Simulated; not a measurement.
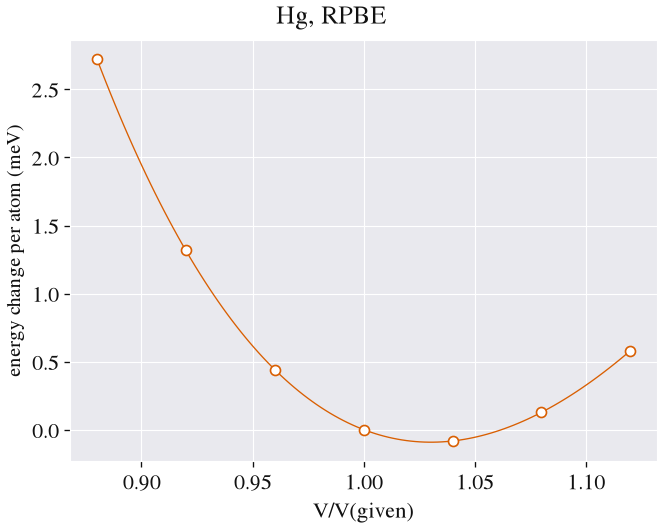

Plotted: energy change per atom against V/V(given) for Hg, space group P6_3/mmc (No. 194).

Starting cell:
```xyz
4
Lattice="5.2761 0.0000 0.0000 -2.6380 4.5692 0.0000 0.0000 0.0000 17.1723" Properties=species:S:1:pos:R:3 pbc="T T T"
Hg   -2.6380    4.5692   17.1723
Hg   -2.6380    4.5692    8.5862
Hg    0.0000    3.0461    4.2931
Hg    2.6380    1.5231   12.8793
```

Method: plane-wave DFT, scalar-relativistic PAW made under PBE with cores redone for the functional, no dispersion; the given relaxed cell is scaled uniformly, energy at zero smearing counts from the unscaled cell, pressure at the given Fermi-Dirac smearing is positive in compression. Level: RPBE, no spin polarisation.

- wave cutoff: 420 eV
- smearing width: 0.1 eV
- k mesh: 8×8×2

V(given) is 103.49 Å³/atom.

This calculation gives: equilibrium volume 106.63 Å³/atom and bulk modulus 0.31 GPa.

Now the level changes from RPBE to PBEsol, each curve being scaled from that level's own relaxed cell. The second calculation uses k mesh 13×13×4. What happens?

The equilibrium volume falls from 106.63 to 23.67 Å³/atom (−78 %) and the bulk modulus rises from 0.31 to 31.64 GPa (+10106 %).

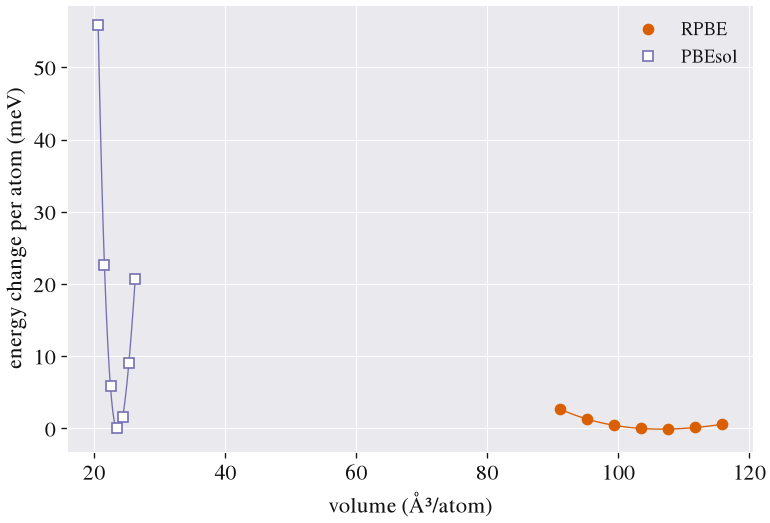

The two results together.

For RPBE, limits of the calculation: no dispersion: the cell expands far past the measured one.

V0 and the bulk modulus come from third-order Birch–Murnaghan fits.

Wall-clock times with 4 atoms in the input: RPBE equation of state (7 runs), 4.7 to 7 s each on 2 threads of Intel Xeon Platinum 8488C (Sapphire Rapids); PBEsol equation of state (7 runs), 4.7 to 8.1 s each on 2 threads of Intel Xeon Platinum 8259CL (Skylake/Cascade Lake). Each time covers all that its run computed. The hosts were shared, so the times are rough. The program was a development build.
